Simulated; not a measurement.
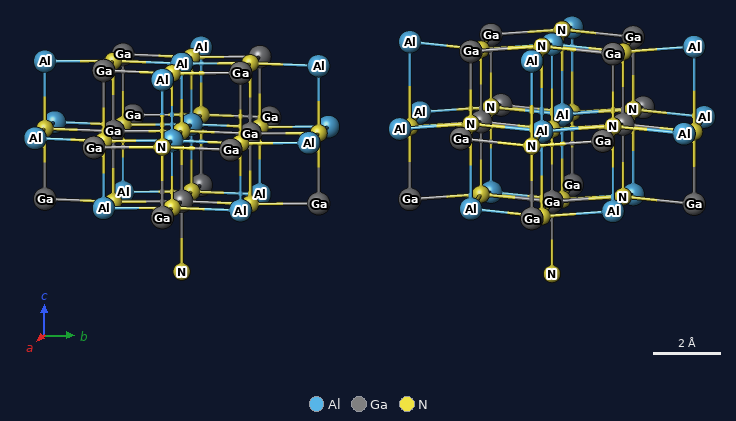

Two geometries of a crystal of AlGaN$_{2}$ (built on the LiScO2-141 type type), drawn at one scale. One is the start of a relaxation, the other its converged end. The picture is a ball-and-stick view of the atoms within 5.0 Å of the atom that moves most (axes of the conventional cell (2 times the calculation's cell)), seen from a free direction. Lengths and directions refer to the drawn axes.

All numbers below come from DFT, PBEsol, plane waves, PAW. Settings: plane-wave cutoff 420 eV; k-point mesh 8 × 8 × 8; occupations fermi dirac; smearing width 0.03 eV; no spin polarisation; cell and atoms relaxed; force threshold 0.01 eV/Å; at most 120 steps.

**Which one is relaxed?**

The left one is the relaxed one. Over 7 accepted moves (9 points after the start) the energy falls by 2.659 eV per cell of the calculation. Largest force component: 1.2 eV/Å at the start, under 0.0001 eV/Å at the end. Pressure: −28.10 GPa at the start and −0.01 GPa at the end. At 2 points the geometry stayed and the basis and grid were re-selected for the new cell (energy shift of 21.7 meV per cell of the calculation at most each time). The largest moves relative to the cell, 0.21 Å, are those of N atoms. Al and Ga stay in place. The volume changes by −18.9 %, with a = b 4.292 → 4.134 Å (−3.7 %), c 9.480 → 8.291 Å (−12.5 %). Among the contacts that change: Al–N 2.559 → 2.025 Å, Al–N 2.155 → 2.067 Å, Ga–N 2.155 → 2.067 Å, Ga–N 2.181 → 2.121 Å. Bond angles that change, for instance: Al–N–Al 169.9° → 177.3°, Ga–N–Ga 169.9° → 177.3°, N–Ga–N 169.9° → 177.3°. The space group stays I4_1/amd (No. 141).

Time and hardware: the PBEsol relaxation behind this (8 atoms in its input) needed 32 s of wall time on 4 threads of Intel Xeon Platinum 8259CL (Skylake/Cascade Lake), with a peak memory of 0.59 GiB. The command was `dft run input.yaml --threads 4 --pin off --max-ram 4608MiB --backend cpu --events-out ev --progress --plain --runs-dir out`. The host was shared, so the time is rough. The program was a development build.
